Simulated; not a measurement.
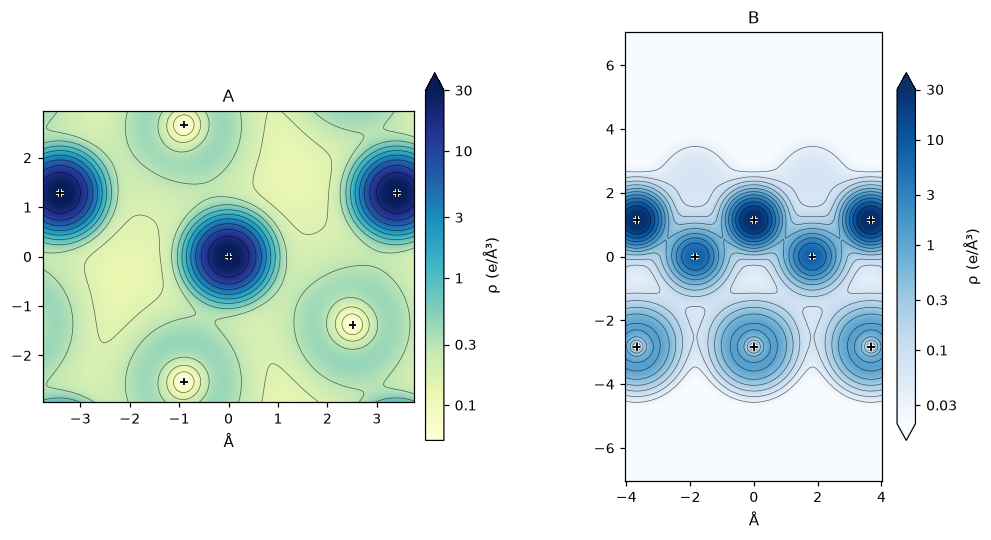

The valence electron density of 2 systems, each on a plane through atoms (crosses mark nuclei in the plane).

All numbers below come from DFT PBE+D3(BJ), scalar-relativistic, plane waves, PAW.

System 1: LuBrO (slab), the (010) plane of the calculation cell, a cut from vacuum to vacuum. Changed on purpose from its base cell (biaxial strain -0.020, atoms relaxed).

System 2: HfSi, the (010) plane of the conventional cell. Space group Pnma; a generated structure, not necessarily the stable one; built by placing these elements on a known structure type.

> Match each panel to its system.

Panel A is system 2, HfSi: the plane holds Hf and Si. Hf–Si (2.68 Å): the density is about 0.31 e/Å³ at the midpoint. Panel B is system 1, LuBrO: the plane holds Lu, O and Br. Lu–O (2.17 Å): ρ at the midpoint is about 0.57 e/Å³.

Wall-clock times: PBE+D3(BJ) single point (8 atoms), 13 s on 4 threads of Arm Neoverse V1; PBE+D3(BJ) relaxation (6 atoms), 24 s on 4 threads of Arm Neoverse V2. This isn't a like-for-like benchmark. The hosts were shared, so the times are rough. The program was a development build.
